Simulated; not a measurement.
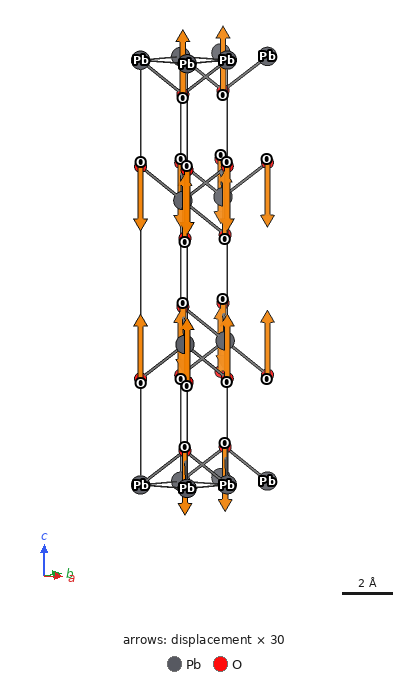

A relaxation of crystalline PbO₂ (a generated structure, set up in R-3m) (coarse preliminary run). The starting structure is drawn; orange arrows show the displacements (the part carried along by the change of the cell is left out), magnified 30 times.

Style: ball-and-stick. Shown: the conventional cell (3 times the calculation's cell), repeated 1 × 2 × 1 with one cell outlined, from a free direction. Lengths and directions refer to the drawn axes.

Method: DFT PBE, scalar-relativistic, plane waves, PAW. (plane-wave cutoff 420 eV; k-point mesh 6 × 6 × 6; occupations gaussian; smearing width 0.1 eV; no spin polarisation; cell and atoms relaxed; force threshold 0.04 eV/Å; at most 70 steps)

Question: Atoms of which element are displaced furthest, and by how much?

Answer: Oxygen: up to 0.089 Å, against 0.000 Å for lead.

Question: What happened in the run?

Answer: The energy falls by 489 meV per atom in 11 accepted moves (14 points after the start). The largest force component goes from 2.8 to 0.011 eV/Å. Pressure: −14.42 GPa at the start and 0.04 GPa at the end. The line search rejected the trial step at point 11 of the run, counted from 0. At 2 points the geometry stayed and the basis and grid were re-selected for the new cell (energy shift of 2.9 meV per atom at most each time). The largest moves relative to the cell, 0.089 Å, are those of O atoms. Pb stays in place. The volume changes by −25.7 %, with a = b 3.534 → 3.438 Å (−2.7 %), c 17.314 → 13.592 Å (−21.5 %). Near-neighbour distances that change, for instance: O–Pb 2.499 → 2.243 Å. Among the angles between lasting bonds that change: Pb–O–Pb 90.0° → 100.1°, O–Pb–O 90.0° → 79.9°, O–Pb–O 90.0° → 100.1°. The space group stays R-3m (No. 166).

Timing: the PBE cell relaxation behind this (3 atoms in its input) needed 28 s of wall time on one thread of Arm Neoverse V2, with a peak memory of 0.34 GiB. The command was `dft run input.yaml --threads 1 --pin off --max-ram 2048MiB --backend cpu --events-out ev --progress --plain --runs-dir out`. The host was shared with other jobs. The program was a development build.
